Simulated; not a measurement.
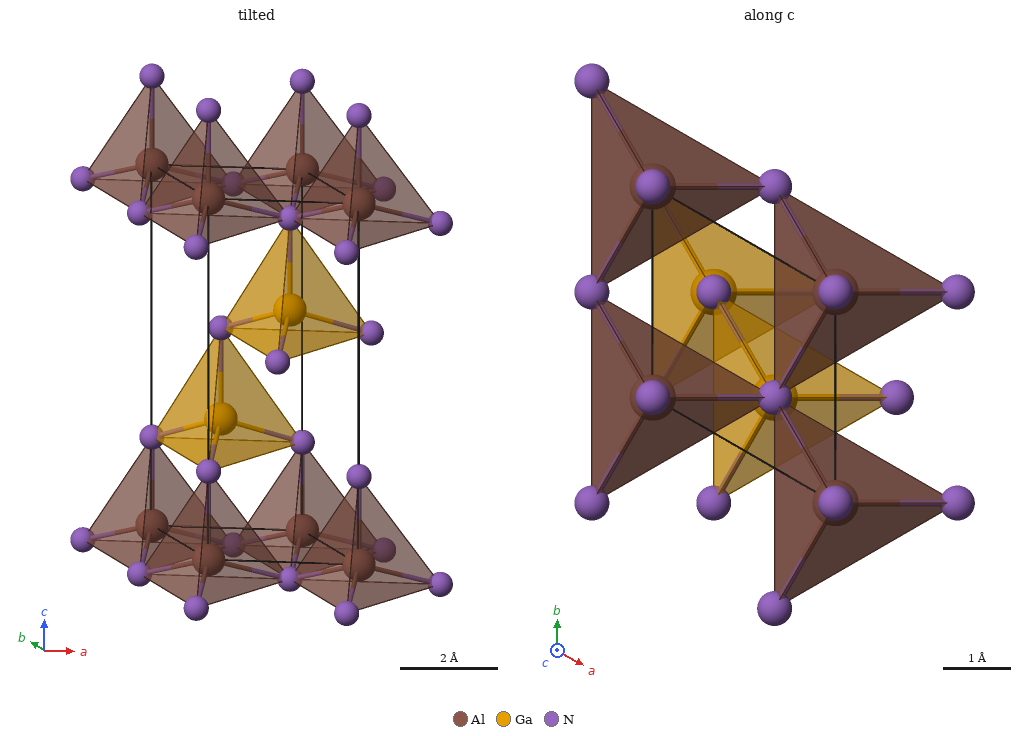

An orthographic polyhedral view of the structure, slightly off an axis and along the c axis. The conventional unit cell is outlined; an atom on or near a face, edge or corner is repeated at each equivalent position. Some atoms of the next cells are drawn as well.

AlGa$_{2}$N$_{3}$, space group P3m1 (No. 156), a = 3.15 Å, b = 3.15 Å, c = 7.72 Å, α = 90.00°, β = 90.00°, γ = 120.00°.

Method used: difference of finished runs, DFT, HSE06, plane waves, PAW. It ran with wavefunction cutoff 420 eV.

### Classify it as metallic or gapped, with the value.

An insulator at this level, with a gap of 3.62 eV.

It goes back to a structure type filled with these elements by a generator (whether the compound takes this form wasn't checked). Earlier steps of the study, as a rule a relaxation of our own, may have changed the cell and positions, so they can lie some per cent off the listed ones. It was the input of a calculation with the program.
